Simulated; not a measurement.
# TaTe2 (slab): what the fields show

```
Ta Te
1.0
     3.55800    0.00000    0.00000
    -1.77900    3.08132    0.00000
     0.00000    0.00000   32.00000
Ta Te
1 2
Direct
  0.00000 0.00000 0.50000
  0.33333 0.66667 0.56048
  0.66667 0.33333 0.43952
```

Not relaxed (largest force 0.6 eV/Å); computed without spin polarisation.

Computed with DFT PBE+D3(BJ), scalar-relativistic, plane waves, PAW.

Core electrons are frozen (PAW), and the valence fields are smoothed inside the atomic spheres.

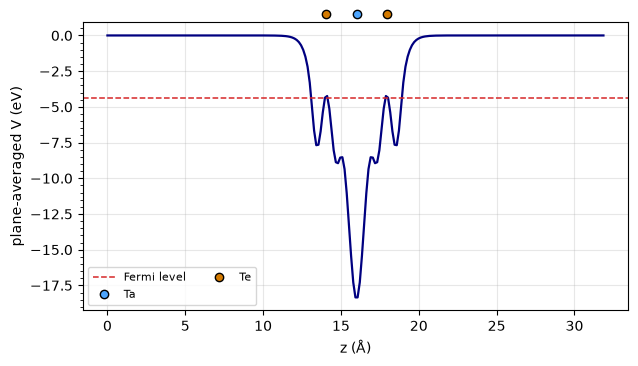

Figure 1. Plane average of the electrostatic potential (local pseudopotential plus Hartree) felt by an electron across the slab. Circles mark the heights of the atoms.

**What is the work function?**

The potential is flat in the vacuum, 4.37 eV above the Fermi level; this is the work function, the same on both faces.

**How thick is the slab, and how wide the vacuum?**

The outermost nuclei are 3.9 Å apart, in 3 atomic planes; the vacuum between periodic images is 28.1 Å wide.

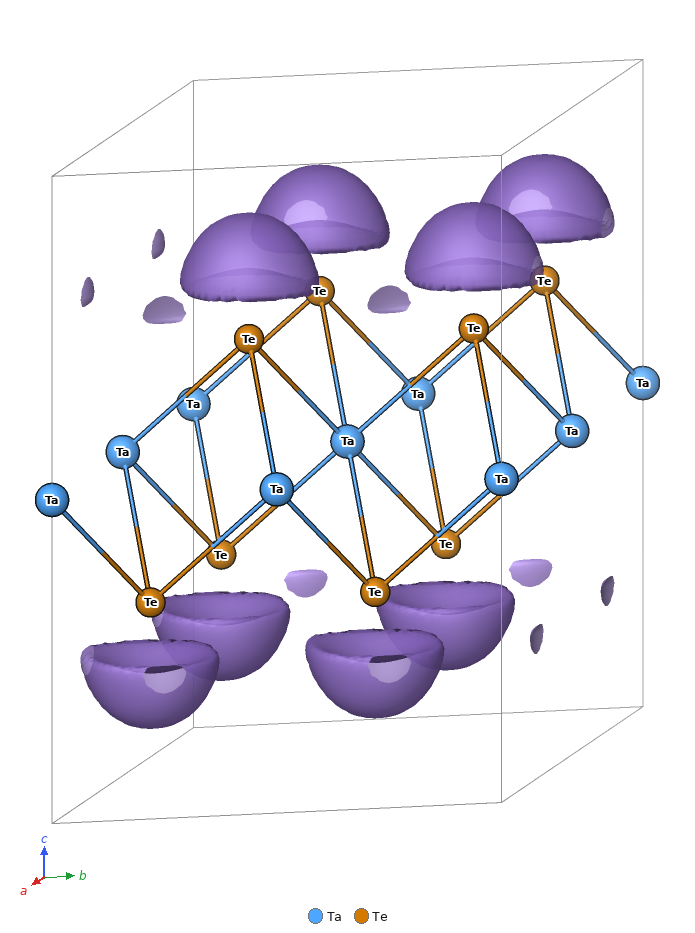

Figure 2. Isosurface of the ELF at 0.7 (purple), seen slightly off an axis. Only the valence region is drawn (cores and ρ < 0.01 e/Å³ removed). Sticks mark near contacts.

**Where are the electrons localised?**

The surface consists of two lobes on Te, pointing away from the bonds (lone pairs), counted in one cell of 3 atoms. Counts are for one cell; the picture repeats the cell along the surface. Along the contacts the grid gives the following. Ta–Te (2.82 Å): the ELF peaks at about 0.65 in the valence shell of Te, 1.2 Å from its nucleus, and is about 0.55 at the midpoint.

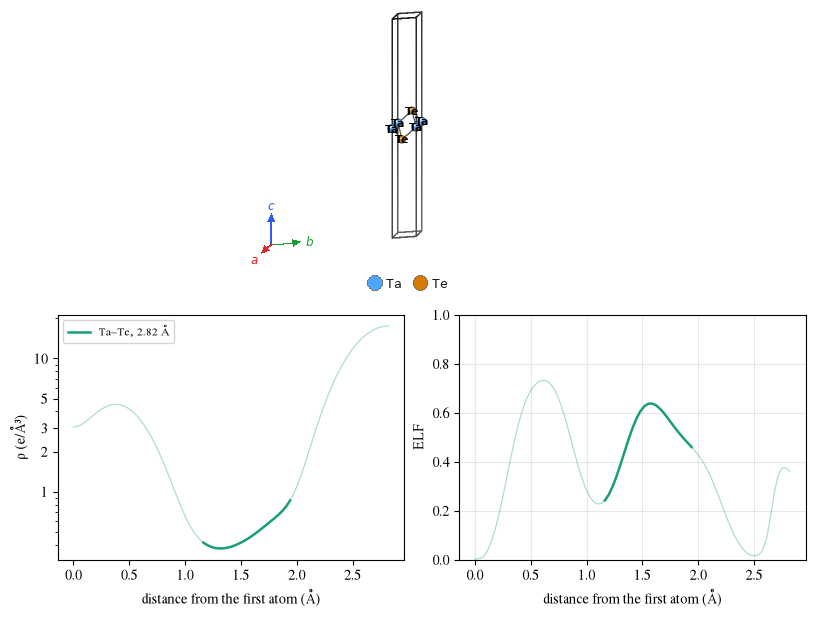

Figure 3. Valence electron density and ELF along straight lines between neighbouring atoms. Thin, pale parts lie inside the atomic spheres. The structure is drawn too.

**What can be read from the curves?**

Ta–Te (2.82 Å): ρ at the midpoint is about 0.39 e/Å³; the ELF peaks at about 0.65 in the valence shell of Te, 1.2 Å from its nucleus, and is about 0.55 at the midpoint.

**Does the calculation make it a metal, or give it a gap?**

It is gapless in this calculation (a metal or semimetal).

Time and hardware: the PBE+D3(BJ) single point behind this (3 atoms in its input) needed 17 s on one thread of Arm Neoverse V2. The command was `dft run input.yaml --threads 1 --pin off --max-ram 3072MiB --backend cpu --events-out ev --progress --plain --runs-dir out`. The host was shared, and the program was a development build.
